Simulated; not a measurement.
**What a change does: single-point calculation on Co**

System: Co (Im-3m, 1 atom in the cell).
Method of run A: DFT PBE, scalar-relativistic, plane waves, PAW, spin-polarised.

The structure was made by a generator; it need not be a known phase. Text and figures count atoms from 1; the logs count them from 0 in places.

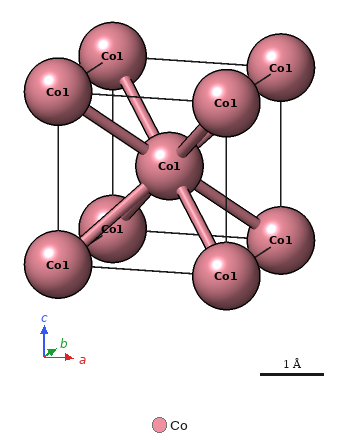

**Figure 1.** The structure (ball-and-stick view of the cell 2 times as large as that of the calculation, set on its symmetry axes, seen slightly off an axis; atoms are numbered from 1 in the order of the input). Near neighbours in the crystal (not all of them lie inside the picture): Co has 8 Co at 2.44 Å.

### Input, run A
```yaml
crystal:
  lattice:
    - [-1.4084529455, 1.4084529455, 1.4084529455]
    - [1.4084529455, -1.4084529455, 1.4084529455]
    - [1.4084529455, 1.4084529455, -1.4084529455]
  atoms:
    - { symbol: Co, position: [0.0, 0.0, 0.0], spin: 2.07 }
basis:
  ecutwfc: 420
  ecutrho_ratio: 4
kpoints:
  mp_grid: { grid: [10, 10, 10] }
hamiltonian:
  xc: pbe
scf:
  occupations: { method: gaussian, width: 0.05 }
output:
  forces: true
  stress: true
  eigenvalues: true
  populations: true
magnetization:
  spin_polarized: true
```

Hardware: 4 threads of an Arm (aarch64) CPU, shared host.

### Output, shortened to warnings, some set-up lines, iterations and results (run A)
```
Basis set: ecut = 420 eV, 225 PW (Γ), exchange–correlation on 36×36×36 points (8 copies of the dense FFT grid, shifted against one another)
Symmetry: 48 space group operations
k-points: 47 of 1000
Initial density: superposition of atomic densities (chi_scale 0.1, normalization cell)
[...]
SCF iter   1: F=—  HF=-5125.791317 eV  |F-HF|=—  |Δ(HF+E_count)|=         —  Δρ=9.16e-2 (↑4.89e-2 ↓9.16e-2)  dr2=1.21e0  dr2_m=7.11e-2  M=1.884 μB ∫|m|=1.947 μB  β_m=0.30  …
SCF iter   2: F=—  HF=-5125.350793 eV  |F-HF|=—  |Δ(HF+E_count)|=   4.41e-1  Δρ=3.64e-2 (↑3.64e-2 ↓2.16e-2)  dr2=9.84e-2  dr2_m=3.59e-2  M=1.823 μB ∫|m|=1.916 μB  β_m=0.28  …
SCF iter   3: F=—  HF=-5125.602030 eV  |F-HF|=—  |Δ(HF+E_count)|=   2.51e-1  Δρ=1.84e-2 (↑1.84e-2 ↓1.71e-2)  dr2=1.06e-2  dr2_m=2.33e-2  M=1.822 μB ∫|m|=1.922 μB  β_m=0.62  …
SCF iter   4: F=—  HF=-5126.048646 eV  |F-HF|=—  |Δ(HF+E_count)|=   4.47e-1  Δρ=1.40e-2 (↑1.40e-2 ↓6.39e-3)  dr2=2.50e-2  dr2_m=2.87e-3  M=1.822 μB ∫|m|=1.950 μB  β_m=0.81  …
SCF iter   5: F=—  HF=-5126.068019 eV  |F-HF|=—  |Δ(HF+E_count)|=   1.94e-2  Δρ=6.47e-3 (↑6.47e-3 ↓1.42e-3)  dr2=2.91e-3  dr2_m=1.16e-3  M=1.822 μB ∫|m|=1.959 μB  β_m=0.70  …
SCF iter   6: F=—  HF=-5126.070985 eV  |F-HF|=—  |Δ(HF+E_count)|=   2.97e-3  Δρ=1.60e-3 (↑1.60e-3 ↓3.88e-4)  dr2=1.19e-4  dr2_m=9.42e-5  M=1.822 μB ∫|m|=1.958 μB  β_m=0.85  …
SCF iter   7: F=—  HF=-5126.071106 eV  |F-HF|=—  |Δ(HF+E_count)|=   1.21e-4  Δρ=2.85e-4 (↑2.85e-4 ↓8.28e-5)  dr2=9.23e-6  dr2_m=1.43e-6  M=1.822 μB ∫|m|=1.958 μB  β_m=0.85  …
SCF iter   8: F=—  HF=-5126.071109 eV  |F-HF|=—  |Δ(HF+E_count)|=   2.65e-6  Δρ=2.09e-5 (↑2.04e-5 ↓2.09e-5)  dr2=1.22e-7  dr2_m=5.09e-10  M=1.822 μB ∫|m|=1.958 μB  β_m=0.89  …
SCF iter   9: F=—  HF=-5126.071109 eV  |F-HF|=—  |Δ(HF+E_count)|=   2.26e-8  Δρ=1.06e-5 (↑7.86e-6 ↓1.06e-5)  dr2=2.40e-8  dr2_m=3.23e-10  M=1.822 μB ∫|m|=1.958 μB  β_m=0.95  …
SCF iter  10: F=-5126.071109 eV  HF=-5126.071109 eV  |F-HF|=1.46e-11  |Δ(HF+E_count)|=   1.62e-9  Δρ=9.83e-7 (↑9.83e-7 ↓5.41e-7)  dr2=4.09e-11  dr2_m=1.56e-11  M=1.822 μB …
SCF 1 converged in 10 iterations: F = -5126.071109 eV  dr2 = 4.09e-11
SCF converged after 10 iterations
Magnetization: 1.8220 μB (9.4110 up, 7.5890 down)
Absolute magnetization: 1.9578 μB (∫|ρ↑−ρ↓|, with the PAW one-centre terms)
Spin contamination: 0.0279 ħ² per cell (⟨S²⟩ above its minimum at these occupations)
Per-site moments (μB) at R_I (Å): [(1.8844343523317522, 1.0062987254413662)]
Free energy (F): -5126.071109 eV
Harris-Foulkes:  -5126.071109 eV  (|F-HF|=1.46e-11)
Internal energy: -5126.069060 eV  (E = F + TS)
E sigma→0 (E₀):  -5126.070084 eV
Entropy (-TS):   -0.002049 eV (-2.049 meV/atom)
Fermi energy:    18.393776 eV
--- Per-component energies (eV) ---
  E_band       = -255.247539
  E_kinetic    = 452.247089
  E_local      = -2872.471212  (includes V_loc(G=0)·N_el)
  E_nonlocal   = 454.273806
  E_hartree    = 1201.688761
  E_xc         = -158.679017
  E_vxc        = -204.736098  (∫ρ·V_xc dr)
  E_paw        = -1514.955515  (= ΣΔE_a)
  E_vpaw       = -487.939078  (= ΣTr[D̂ρ^β])
  E_aug_tail   = 0.000089  (compensation charges beyond the density's cutoff)
  E_ewald      = -2688.173060
  E_smearing   = -0.002049  (= −TS)
  E_closure    = 0.000000  (closes the sum)
  Σ components = -5126.071109   (vs F -5126.071109, Δ=0.00e0)
--- Forces (eV/Å), atoms counted from 1 ---
  atom   1  Co    -0.00000000     0.00000000     0.00000000
  max |Σ_I F_I| component: 1.36e-31 eV/Å
--- Stress (GPa, compression-positive) ---
       -0.389190      -0.000000       0.000000
       -0.000000      -0.389190       0.000000
        0.000000       0.000000      -0.389190
  P = ⅓ Tr σ = -0.3892 GPa (-3.892 kbar)
--- Löwdin populations: 1 site ---
  site symbol       q [e]    m [muB]
     0     Co     16.7572     1.8884
  spilling = 0.014282 (of n_electrons = 17.000000)
```

The input of run B differs as follows (lines with − go, lines with + come):
```diff
-    - { symbol: Co, position: [0.0, 0.0, 0.0], spin: 2.07 }
+    - { symbol: Co, position: [0.0, 0.0, 0.0], spin: 1.5 }
-  xc: pbe
+  xc: hse06
```

How does run B compare with run A?

The total energies belong to different methods, so their difference says nothing on which is more stable or more accurate. The net moment of the cell goes from 1.82 to 2.11 μB. The pressure goes from −0.39 to 5.32 GPa. The functional changes from PBE to HSE06. The SCF takes 35 iterations against 10.

### Output, shortened to warnings, some set-up lines, iterations and results (run B)
```
Warning: output.stress: scf.convergence.dr2_threshold = 1e-7 eV (the SCF's general default) is looser than the 1e-10 eV advised for a printed stress (1e-10 eV for each atom of the cell: 1). What an SCF threshold leaves in a stress goes as its square root, and in the free energy as the threshold itself, and one threshold admits the most on a small cell: of the crystals measured, under no hybrid …
Warning: output.stress: scf.exx.energy_threshold = 1e-6 eV is looser than the 1e-8 eV advised for a stress under a hybrid functional (1e-8 eV for each atom of the cell: 1). Every SCF of the exchange loop can meet its threshold on dr2 while the loop round them stops early: no threshold on dr2 bounds what that leaves in the stress. Set scf.exx.energy_threshold to 1e-8 eV or tighter. The threshold …
Basis set: ecut = 420 eV, 225 PW (Γ), exchange–correlation on 36×36×36 points (8 copies of the dense FFT grid, shifted against one another)
Symmetry: 48 space group operations
k-points: 47 of 1000
Initial density: superposition of atomic densities (chi_scale 0.1, normalization cell)
[...]
SCF iter   1: F=—  HF=-5125.931573 eV  |F-HF|=—  |Δ(HF+E_count)|=         —  Δρ=8.86e-2 (↑4.94e-2 ↓8.86e-2)  dr2=8.64e-2  dr2_m=4.82e-1  M=1.704 μB ∫|m|=1.718 μB  β_m=1.00  …
SCF iter   2: F=—  HF=-5125.875705 eV  |F-HF|=—  |Δ(HF+E_count)|=   5.59e-2  Δρ=1.50e-2 (↑1.41e-2 ↓1.50e-2)  dr2=4.43e-3  dr2_m=1.58e-2  M=1.715 μB ∫|m|=1.781 μB  β_m=1.00  …
SCF iter   3: F=—  HF=-5125.939578 eV  |F-HF|=—  |Δ(HF+E_count)|=   6.39e-2  Δρ=1.17e-2 (↑5.88e-3 ↓1.17e-2)  dr2=5.36e-3  dr2_m=3.85e-3  M=1.729 μB ∫|m|=1.823 μB  β_m=1.00  …
SCF iter   4: F=—  HF=-5125.987766 eV  |F-HF|=—  |Δ(HF+E_count)|=   4.82e-2  Δρ=8.99e-3 (↑8.99e-3 ↓1.50e-3)  dr2=4.46e-3  dr2_m=2.32e-3  M=1.751 μB ∫|m|=1.854 μB  β_m=1.00  …
SCF iter   5: F=—  HF=-5126.019502 eV  |F-HF|=—  |Δ(HF+E_count)|=   3.17e-2  Δρ=8.21e-3 (↑8.21e-3 ↓8.01e-3)  dr2=3.99e-5  dr2_m=6.69e-3  M=1.800 μB ∫|m|=1.904 μB  β_m=1.00  …
[... 29 lines ...]
SCF iter   4: F=—  HF=-5124.266469 eV  |F-HF|=—  |Δ(HF+E_count)|=   1.18e-7  Δρ=2.10e-5 (↑1.69e-5 ↓2.10e-5)  dr2=2.15e-8  dr2_m=3.66e-8  M=2.108 μB ∫|m|=2.409 μB  β_m=0.41  …
SCF iter   5: F=-5124.266469 eV  HF=-5124.266469 eV  |F-HF|=2.98e-8  |Δ(HF+E_count)|=   4.69e-8  Δρ=2.43e-5 (↑2.43e-5 ↓3.87e-6)  dr2=3.44e-8  dr2_m=1.75e-8  M=2.108 μB …
SCF iter   6: F=-5124.266469 eV  HF=-5124.266469 eV  |F-HF|=1.32e-9  |Δ(HF+E_count)|=   1.10e-8  Δρ=2.06e-5 (↑1.60e-5 ↓2.06e-5)  dr2=1.48e-8  dr2_m=3.40e-8  M=2.108 μB …
SCF iter   7: F=-5124.266469 eV  HF=-5124.266469 eV  |F-HF|=5.24e-10  |Δ(HF+E_count)|=   5.63e-8  Δρ=8.18e-6 (↑6.89e-6 ↓8.18e-6)  dr2=2.57e-9  dr2_m=5.75e-9  M=2.109 μB …
SCF 4 converged in 7 iterations: F = -5124.266469 eV  dr2 = 2.57e-9
  Residual-converged pass: ⟨swp⟩=1.6  Hψ=1660  notcnv=0  max |occ|·‖R‖ = 2.4e-6 eV (tolerance 2.4e-6 eV)  dr2=2.56e-9  dr2_m=5.74e-9  dr2_onsite=4.02e-9  max |Δocc| = 1.1e-12
hybrid outer 3: dexx = +4.751e-7 eV, tail = 2.92e-8 eV, Δε = 2.20e-3 eV (about 5.94e-4 eV left of the loop's levels), ΔF = 6.16e-31 eV/Å (tail 3.14e-31)
at 2 of the mixer's solves, the last at iteration 4, it left a direction of its history that read negative out of its fit and stepped the other way along it
this state was not tested for a lower state beside it, because the functional holds exact exchange (a hybrid, or Hartree-Fock), whose exchange loop this test does not read (fock_operator); the stability check (scf.self_checks: high) cannot read this state: a pseudopotential is PAW: the check reads …
hybrid SCF converged: 3 outer / 21 inner (+14 warm-up), last move |dexx| = 4.75e-7 eV, tail = 2.92e-8 eV
Magnetization: 2.1086 μB (9.5543 up, 7.4457 down)
Absolute magnetization: 2.4107 μB (∫|ρ↑−ρ↓|, with the PAW one-centre terms)
Spin contamination: 0.0953 ħ² per cell (⟨S²⟩ above its minimum at these occupations)
Per-site moments (μB) at R_I (Å): [(2.2416558983592427, 1.0062987254413662)]
Free energy (F): -5124.266469 eV
Frozen-core exchange: fock
Harris-Foulkes:  -5124.266469 eV  (|F-HF|=5.24e-10)
Internal energy: -5124.265518 eV  (E = F + TS)
E sigma→0 (E₀):  -5124.265994 eV
Entropy (-TS):   -0.000951 eV (-0.951 meV/atom)
Fermi energy:    18.716014 eV
--- Per-component energies (eV) ---
  E_band       = -310.418023
  E_kinetic    = 452.300533
  E_local      = -2873.937495  (includes V_loc(G=0)·N_el)
  E_nonlocal   = 457.684909
  E_hartree    = 1202.905940
  E_xc         = -126.068258
  E_vxc        = -161.395456  (∫ρ·V_xc dr)
  E_exx        = -84.705893  (= α·E_x^exact, valence–valence)
  E_paw        = -1464.061979  (= ΣΔE_a)
  E_vpaw       = -421.471747  (= ΣTr[D̂ρ^β])
  E_aug_tail   = 0.000092  (compensation charges beyond the density's cutoff)
  E_ewald      = -2688.173060
  E_core_change = -0.210308  (= ΣΔE_core)
  E_smearing   = -0.000951  (= −TS)
  E_closure    = 0.000000  (closes the sum)
  Σ components = -5124.266469   (vs F -5124.266469, Δ=0.00e0)
--- Forces (eV/Å), atoms counted from 1 ---
  atom   1  Co     0.00000000    -0.00000000     0.00000000
  max |Σ_I F_I| component: 4.93e-31 eV/Å
--- Stress (GPa, compression-positive) ---
        5.324630      -0.000000      -0.000000
        0.000000       5.324630       0.000000
       -0.000000       0.000000       5.324630
  P = ⅓ Tr σ = 5.3246 GPa (53.246 kbar)
--- Löwdin populations: 1 site ---
  site symbol       q [e]    m [muB]
     0     Co     16.7064     2.2199
  spilling = 0.017273 (of n_electrons = 17.000000)
```

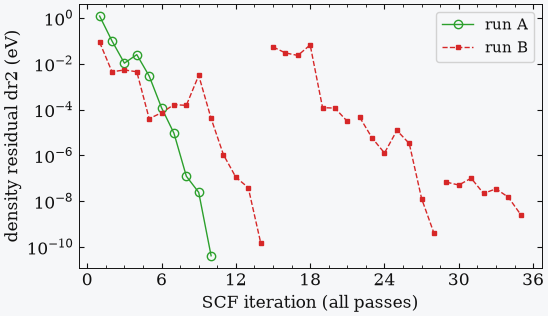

**Figure 2.** Convergence of the two runs: density residual dr2 against the SCF iteration. A break in a curve parts two SCF passes. Run A takes 10 iterations in all, and run B takes 35.

### The two runs side by side

| quantity | run A | run B |
| --- | --- | --- |
| outcome | converged | converged |
| free energy per atom (eV) | −5126.0711 | −5124.2665 |
| energy per atom, smearing taken to zero (eV) | −5126.0701 | −5124.2660 |
| gap on the mesh (eV) | 0.00 | 0.00 |
| net moment of the cell (μB) | 1.82 | 2.11 |
| absolute moment of the cell (μB) | 1.96 | 2.41 |
| pressure (GPa) | −0.39 | 5.32 |
| largest force (eV/Å) | 0.000 | 0.000 |
| SCF iterations | 10 | 35 |
| irreducible k-points | 47 | 47 |
| plane waves at Γ | 225 | 225 |
| wall time (shared host) | 1 s | 30 s |

For run B: Warnings: no lower state was ruled out; the exchange loop's threshold is looser than advised for the stress; the SCF threshold is looser than advised for the printed stress. The cell is under a pressure of 5.3 GPa at this level, so it is not at its volume of zero pressure.
